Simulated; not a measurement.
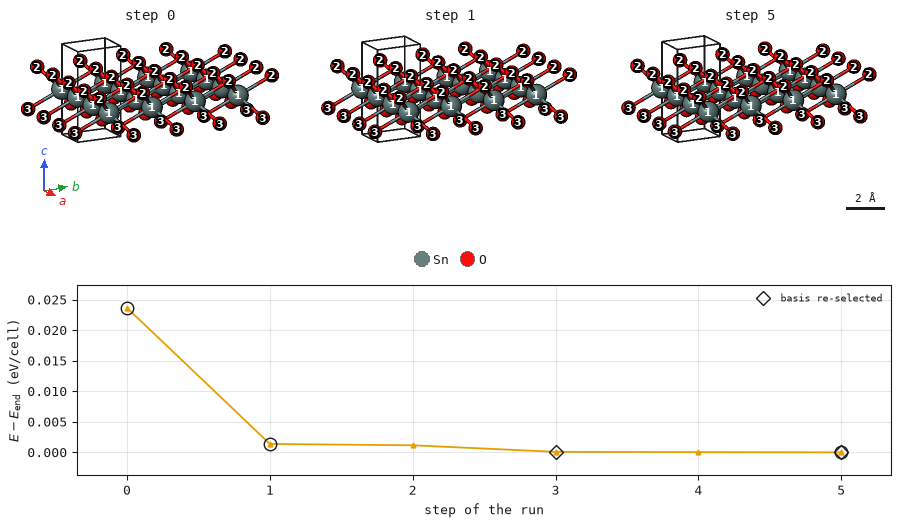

Frames of a relaxation of a crystal of SnO2 (a generated structure, set up in P-3m1), marked on the history of the run. A ball-and-stick model of the cell of the calculation, repeated 3 × 3 × 1 with one cell outlined, seen slightly off an axis.

Method: DFT PBE+D3(BJ), scalar-relativistic, plane waves, PAW.

The input:
```yaml
crystal:
  lattice:
    - [3.2637375144, 0.0, 0.0]
    - [-1.6318687572, 2.8264795987, 0.0]
    - [0.0, 0.0, 4.9081279816]
  atoms:
    - { symbol: Sn, position: [0.0, 0.0, 0.5] }
    - { symbol: O, position: [0.3333333333, 0.6666666667, 0.7086168965] }
    - { symbol: O, position: [0.6666666667, 0.3333333333, 0.2913831035] }
basis:
  ecutwfc: 420
kpoints:
  mp_grid: { grid: [12, 12, 6] }
hamiltonian:
  xc: pbe
  dispersion: d3bj
scf:
  occupations: { method: gaussian, width: 0.02 }
output:
  forces: true
  stress: true
  eigenvalues: true
  write_density: true
  write_potential: true
  elf: true
  volumetric_format: npy
relax:
  adjacent_minimum: "off"
  f_tol: 0.01
  max_steps: 30
  cell: { stress_tol: 0.1, fix: [volume] }
```

Command:
```bash
dft run input.yaml --threads 1 --pin off --max-ram 2048MiB --backend cpu --events-out ev --progress --plain --runs-dir out
```

Describe the path.

The energy falls by 23.7 meV per cell of the calculation in 3 accepted moves (5 points after the start). Largest force component: 0.37 eV/Å at the start, 0.0052 eV/Å at the end. The pressure goes from −5.93 to −1.49 GPa. At 2 points the geometry stayed and the basis and grid were re-selected for the new cell (energy shift of 1.1 meV per cell of the calculation at most each time). The largest moves relative to the cell, 0.036 Å, are those of O2 and O3. O3 goes along +c. Sn stays in place. The drawn cell changes at constant volume: a = b 3.264 → 3.226 Å (−1.2 %), c 4.908 → 5.025 Å (+2.4 %). Some distances before and after: Sn1–O2 2.145 → 2.120 Å. The space group stays P-3m1 (No. 164). The run took 26 s on 1 thread of Arm Neoverse V2 (shared host), peak memory 0.37 GiB. From step 0 to 1: O atoms move most (0.03 Å), energy −22.3 meV per cell of the calculation. From step 1 to 5: energy −1.4 meV per cell of the calculation.

```csv
step,"E − E(0), meV/atom","largest force component, eV/Å","pressure, GPa",note
0,0.00,0.3722,-5.93,
1,-7.43,0.0306,-2.14,
2,-7.50,0.0004,-1.69,
3,-7.86,0.0015,-1.65,"same geometry, new basis"
4,-7.87,0.0052,-1.49,
5,-7.89,0.0052,-1.49,"same geometry, new basis"
```
